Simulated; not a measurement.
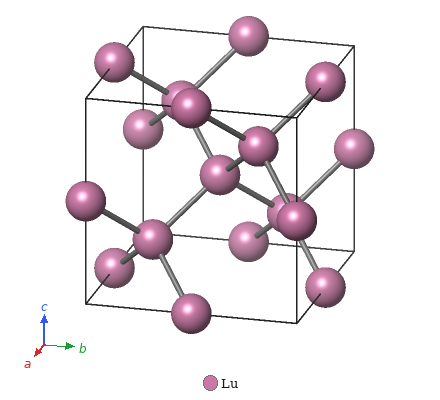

The structure; the drawing may span several cells.

Structure (in its standard cell), the input geometry of an electronic-structure calculation (not necessarily at equilibrium); the starting structure was generated, so it need not be a known form of this composition:

```yaml
crystal:
  lattice:
    - [7.61626, 0.00000, 0.00000]
    - [0.00000, 7.61626, 0.00000]
    - [0.00000, 0.00000, 7.61626]
  atoms:
    - { symbol: Lu, position: [0.75000, 0.75000, 0.75000] }
    - { symbol: Lu, position: [0.00000, 0.50000, 0.00000] }
    - { symbol: Lu, position: [0.75000, 0.25000, 0.25000] }
    - { symbol: Lu, position: [0.00000, 0.00000, 0.50000] }
    - { symbol: Lu, position: [0.25000, 0.75000, 0.25000] }
    - { symbol: Lu, position: [0.50000, 0.50000, 0.50000] }
    - { symbol: Lu, position: [0.25000, 0.25000, 0.75000] }
    - { symbol: Lu, position: [0.50000, 0.00000, 0.00000] }
```

Predict the [110] zone-axis pattern (300 kV, kinematic, B = 0.5 Å²).

The spots form a centred rectangular net with both shortest vectors at d = 4.40 Å, 70.5° apart. They are -1 1 -1 and -1 1 1. The pattern has symmetry 2mm. The lattice centring (F) removes all reflections that break h + k = 2n, h + l = 2n; a screw axis and a glide plane both extinguish reflections such as 0 0 2, 0 0 6; reflections such as 2 -2 -2, 2 -2 2, 4 -4 2 are allowed by the space group but vanish because the atoms sit on special positions.

Strongest reflections with d > 1.35 Å, one of each family (|F|² from tabulated Gaussian fits of the electron scattering factors, times a small damping for the curvature of the Ewald sphere):

```csv
hkl,d (Å),I (strongest = 100)
2 -2 0,2.693,100
1 -1 1,4.397,96
0 0 4,1.904,56
1 -1 3,2.296,39
2 -2 4,1.555,38
3 -3 1,1.747,24
```

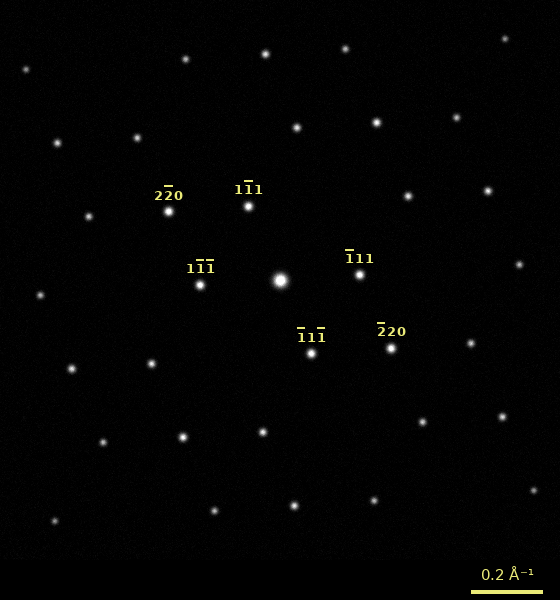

Calculated pattern, seen from the source side with [110] pointing towards the source.

Run time: the calculation behind this (2 atoms in its input) took 4.5 s of wall time on 2 threads of Intel Xeon 6975P-C (Granite Rapids). The host was shared with other jobs. The program was a development build.
